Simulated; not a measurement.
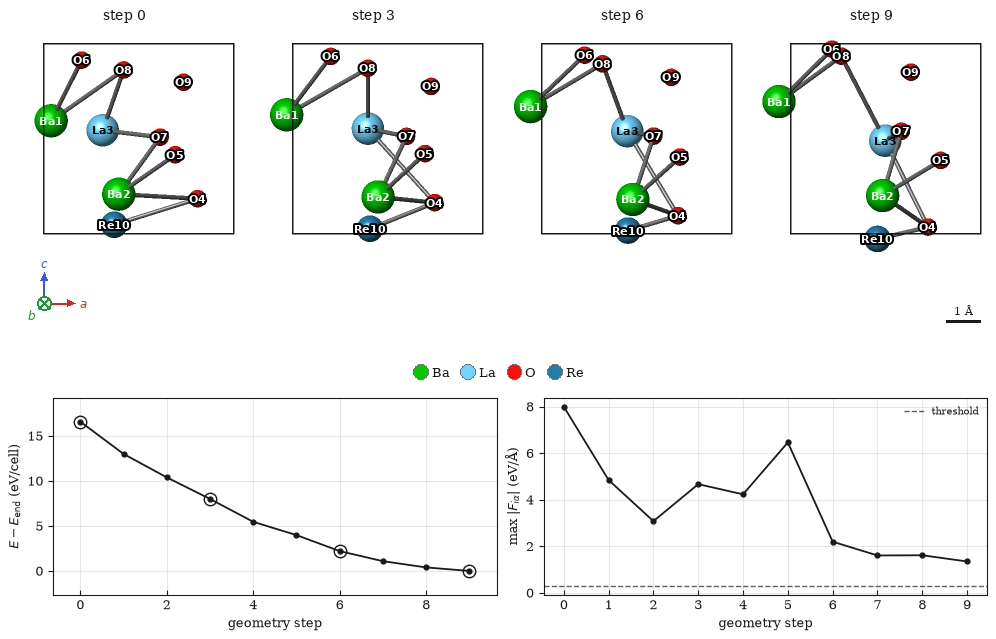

Frames of a relaxation of an amorphous cell of composition Ba₂LaReO₆ (coarse preliminary run), marked on the history of the run. A ball-and-stick model of the cell of the calculation, seen along the b axis.

Method: DFT PBEsol, scalar-relativistic, plane waves, PAW. Settings: plane-wave cutoff 420 eV; k-point mesh 1 × 1 × 1; occupations gaussian; smearing width 0.1 eV; no spin polarisation; atoms relaxed in a fixed cell; force threshold 0.3 eV/Å; at most 10 steps.

What happens along the run?

Answer. The relaxation stopped without meeting its thresholds, so the last structure isn't shown to be converged. It used up its limit of 10 steps. The energy falls by 16.575 eV per cell of the calculation in 9 geometry steps. Largest force component: 8 eV/Å at the start, 1.3 eV/Å at the end. La3 moves most: 1.14 Å roughly along [3 1 −1]. Largest moves by element: La 1.14 Å, O 1.03 Å, Ba 0.86 Å, Re 0.68 Å. The cell doesn't change. Near-neighbour distances that change, for instance: Ba1–La3 3.029 → 4.571 Å, O9–Re10 3.044 → 1.818 Å, Ba1–Ba2 3.051 → 4.234 Å, Ba1–O4 4.095 → 2.970 Å. New bonds form, among them: Ba1–O4 (another periodic image) (4.09 → 2.97 Å). Bonds break, among them: Ba1–O4 (3.29 → 4.41 Å). Among the angles between lasting bonds that change: Ba2–O9–La3 92.6° → 142.1°, O5–La3–O7 68.3° → 113.3°, O5–La3–O8 103.4° → 143.0°. From step 0 to 3: La3 moves most (0.49 Å), energy −8.578 eV per cell of the calculation. From step 3 to 6: O8 moves most (0.46 Å), energy −5.795 eV per cell of the calculation. From step 6 to 9: O4 moves most (0.44 Å), energy −2.202 eV per cell of the calculation.

```json
{"step": "0", "E − E(0), meV/atom": "0.00", "largest force component, eV/Å": "7.9943"}
{"step": "1", "E − E(0), meV/atom": "-358.26", "largest force component, eV/Å": "4.8438"}
{"step": "2", "E − E(0), meV/atom": "-618.75", "largest force component, eV/Å": "3.0786"}
{"step": "3", "E − E(0), meV/atom": "-857.85", "largest force component, eV/Å": "4.6680"}
{"step": "4", "E − E(0), meV/atom": "-1112.17", "largest force component, eV/Å": "4.2309"}
{"step": "5", "E − E(0), meV/atom": "-1259.40", "largest force component, eV/Å": "6.4601"}
{"step": "6", "E − E(0), meV/atom": "-1437.31", "largest force component, eV/Å": "2.1970"}
{"step": "7", "E − E(0), meV/atom": "-1549.07", "largest force component, eV/Å": "1.6058"}
{"step": "8", "E − E(0), meV/atom": "-1618.44", "largest force component, eV/Å": "1.6145"}
{"step": "9", "E − E(0), meV/atom": "-1657.51", "largest force component, eV/Å": "1.3475"}
```

Limits of the set-up: the periodic images lie only 5.8 Å apart, so the values are limited by the cell's size.

The PBEsol relaxation behind this (10 atoms in its input) lasted 5 s of wall time on 8 threads of Arm Neoverse V2, with a peak memory of 0.41 GiB. Command: `dft run input.yaml --threads 8 --pin off --max-ram 14336MiB --backend cpu --events-out ev --progress --plain --runs-dir out`. The host was shared, so the time is rough. The program was a development build.
